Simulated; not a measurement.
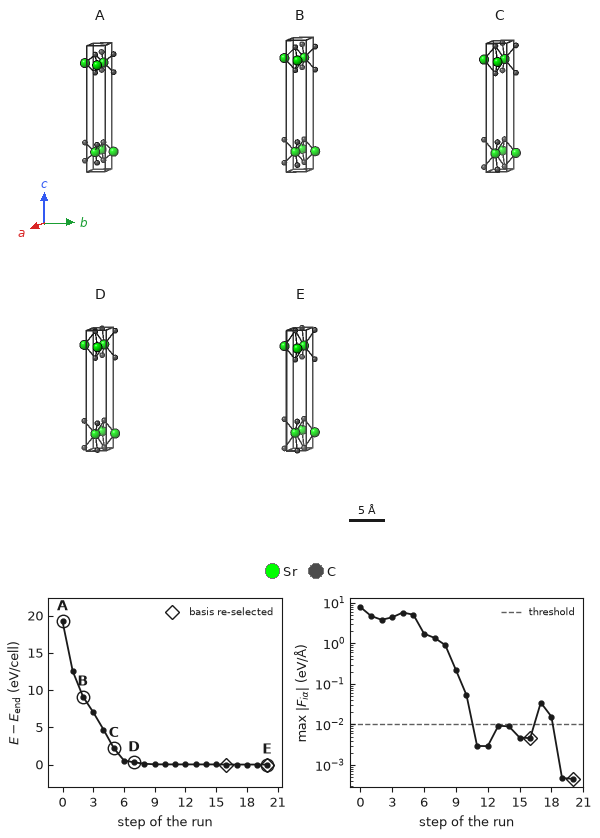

Frames of a relaxation of solid SrC2 (built on the MoS2-164 type type), marked on the history of the run. Style: ball-and-stick. Shown: the cell of the calculation, slightly off an axis.

Method: DFT, PBEsol, plane waves, PAW. (plane-wave cutoff 420 eV; k-point mesh 9 × 9 × 2; occupations fermi dirac; smearing width 0.03 eV; no spin polarisation; cell and atoms relaxed; force threshold 0.01 eV/Å; at most 120 steps)

Question: Describe the path.

Answer: The largest moves relative to the cell, 1.21 Å, are those of C atoms. Largest moves by element: C 1.21 Å, Sr 0.10 Å. The volume changes by +7.1 %, with a = b 2.700 → 2.857 Å (+5.8 %), c 18.371 → 17.565 Å (−4.4 %). Among the contacts that change: C–C 3.238 → 1.677 Å, C–Sr 4.154 → 2.666 Å, C–Sr 2.039 → 2.883 Å, C–Sr 2.039 → 2.504 Å. New bonds form: C–C (3.24 → 1.68 Å), C–Sr (4.15 → 2.67 Å). Among the angles between lasting bonds that change: C–Sr–C 80.3° → 103.9°, Sr–C–Sr 82.9° → 59.4°, C–Sr–C 82.9° → 59.4°. The space group stays P-3m1 (No. 164). Over 18 accepted moves (20 points after the start) the energy falls by 19.240 eV per cell of the calculation. Largest force component: 7.8 eV/Å at the start, 0.00046 eV/Å at the end. The pressure goes from 51.19 to 0.00 GPa. The SCF was repeated twice at an unchanged geometry on a basis and grid sized afresh for the cell, which shifted the energy by 17.7 meV per cell of the calculation at most. From step 0 to 2: C atoms move most (0.36 Å), volume +21.2 %, energy −10.109 eV per cell of the calculation. From step 2 to 5: C atoms move most (0.60 Å), volume +4.4 %, energy −6.908 eV per cell of the calculation. From step 5 to 7: C atoms move most (0.21 Å), volume −12.3 %, energy −1.926 eV per cell of the calculation. From step 7 to 20: C atoms move most (0.24 Å), volume −3.4 %, energy −0.297 eV per cell of the calculation.

```tsv
step	E − E(0), meV/atom	largest force component, eV/Å	pressure, GPa	volume, Å³/atom	note
0	0.00	7.8184	51.19	19.327	
1	-1117.88	4.7300	25.36	21.752	
2	-1684.84	3.7866	11.92	23.417	
3	-2035.01	4.3595	4.81	24.163	
4	-2421.92	5.7285	-0.01	24.425	
5	-2836.21	5.0511	-3.48	24.439	
6	-3116.10	1.7278	-4.84	24.068	
7	-3157.18	1.3548	2.25	21.438	
8	-3188.69	0.9034	-0.24	21.286	
9	-3201.57	0.2210	0.61	21.023	
10	-3202.82	0.0529	0.15	21.126	
11	-3203.18	0.0030	-0.01	21.041	
12	-3203.23	0.0029	-0.01	21.001	
13	-3203.38	0.0093	-0.02	20.883	
14	-3203.52	0.0090	-0.01	20.764	
15	-3203.70	0.0048	0.01	20.611	
16	-3206.65	0.0046	0.19	20.611	same geometry, new basis
17	-3206.72	0.0346	-0.06	20.616	
18	-3206.68	0.0156	-0.03	20.665	
19	-3206.64	0.0005	0.00	20.700	
20	-3206.73	0.0005	0.00	20.700	same geometry, new basis
```

The PBEsol relaxation behind this (6 atoms in its input) took 28 s (wall time) on 2 threads of AMD EPYC 7R13 (Zen 3), with a peak memory of 0.61 GiB. Command: `dft run input.yaml --threads 2 --pin off --max-ram 20275MiB --backend cpu --events-out ev --progress --plain --runs-dir out`. The host was shared with other jobs. The program was a development build.
